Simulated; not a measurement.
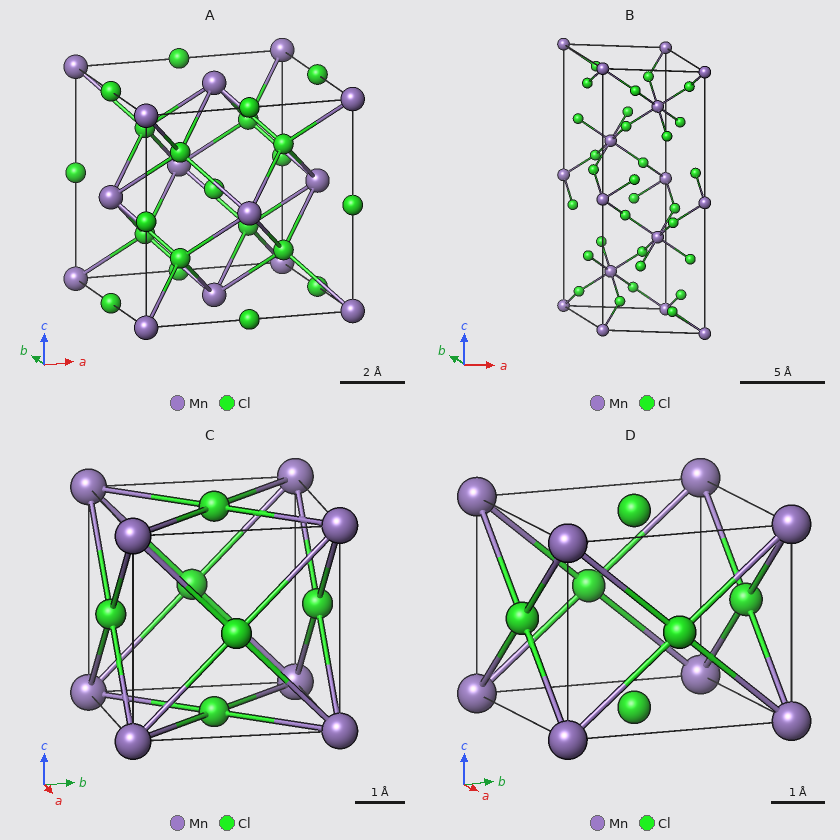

Four structures of MnCl3, each relaxed to rest (conventional cells in solid outline, small ones repeated, each panel with its own scale). Method: DFT PBE, scalar-relativistic, plane waves, PAW, with collinear spins.

### Name the structure in each panel.

A: D0₃ (BiF₃ or Fe₃Al type), Fm-3m; B: 24 atoms a cell on a rhombohedral (trigonal R) lattice, R-3c; C: Cu₃Au (L1₂) type, Pm-3m; D: 4 atoms a cell on a primitive tetragonal lattice, P4/mmm.

### Which of these is lowest in energy, and how far above it do the others lie?

B, then A (+864 meV/atom), D (+955 meV/atom) and C (+974 meV/atom), energies at zero smearing.

### Collect the results in a table.

| panel | structure | E − E(lowest) (meV/atom) | volume (Å³/atom) | gap (eV) |
| --- | --- | --- | --- | --- |
| B | R-3c | 0 | 22.6 | metal |
| A | Fm-3m | 864 | 19.9 | metal |
| D | P4/mmm | 955 | 20.7 | metal |
| C | Pm-3m | 974 | 20.9 | metal |

Some of these may be structure types tried for this composition rather than known phases, and the most stable form need not be among them. Gaps are taken on the k-mesh, the band path or extra points of each run.

Cost: 4 timed runs behind this (PBE cell relaxation; inputs of 4 to 8 atoms) took 61 s to 5 min of wall time each, on one thread of various Arm Neoverse and Intel Xeon processors. Launch command of the longest: `dft run input.yaml --threads 1 --pin off --max-ram 2560MiB --backend cpu --events-out ev --progress --plain --runs-dir out`. The hosts were shared, and the program was a development build.
